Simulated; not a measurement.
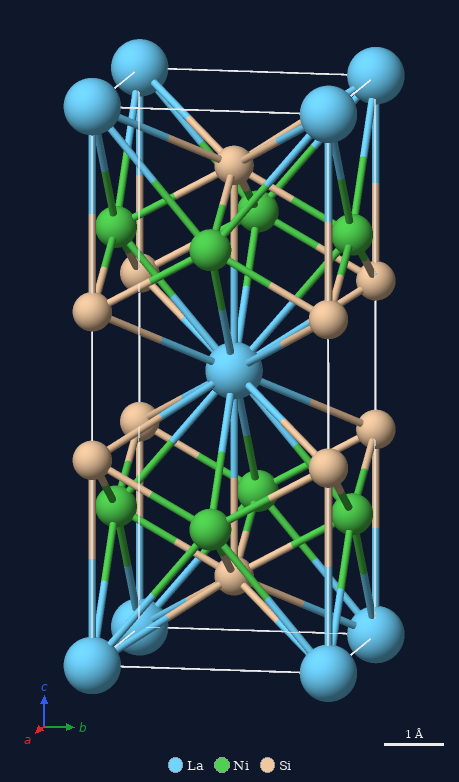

The figure gives a ball-and-stick picture of the atoms, viewed slightly off an axis. Lines trace the edges of the conventional unit cell.

LaSi2Ni2, ThCr₂Si₂ type, space group I4/mmm (No. 139), a = 4.119 Å, b = 4.119 Å, c = 9.690 Å, α = 90.00°, β = 90.00°, γ = 90.00°. Source of the structure: a structure type known for this compound. Earlier steps of the study may have refined or changed the cell and positions. It went into a calculation with the program.

This one geometry was computed with an electronic-structure code (DFT, plane waves, PAW) at four levels of theory: PBE with spin-orbit coupling, LDA, r2SCAN and PBEsol.

### Which level gives the highest pressure at this volume, and what does that say about its equilibrium volume?

Highest: PBE with spin-orbit coupling (0.0 GPa), which points to the largest equilibrium volume. Lowest, with the smallest volume: LDA (-7.8 GPa). Levels within 0.5 GPa of each other can't be told apart.

### How does the band gap change with the level of theory?

All levels give a metal.

### Collect the results in a table.

| level | cutoff (eV) | k-mesh of the run's cell | gap (eV) | pressure (GPa) | absolute moment (μB/atom) |
| --- | --- | --- | --- | --- | --- |
| PBE with spin-orbit coupling | 420 | 10×10×10 | metal | 0.0 | 0.00 |
| LDA | 420 | 10×10×10 | metal | -7.8 | 0.00 |
| r2SCAN | 500 | 10×10×10 | metal | -1.7 | 0.00 |
| PBEsol | 420 | 10×10×10 | metal | -4.6 | 0.00 |

Gaps are taken on the k-mesh, the band path or extra points of each run.

Wall-clock times with 5 atoms in the input: LDA single point, 14 s; PBEsol single point, 16 s; r2SCAN single point, 65 s; PBE single point with spin-orbit coupling, 2.4 min. They ran on 4 threads of Arm Neoverse V1. Launch command: `dft run input.yaml --threads 4 --pin off --max-ram 8192MiB --backend cpu --events-out ev --progress --plain --runs-dir out`. This isn't a like-for-like benchmark. The hosts were shared, so the times are rough. The program was a development build.
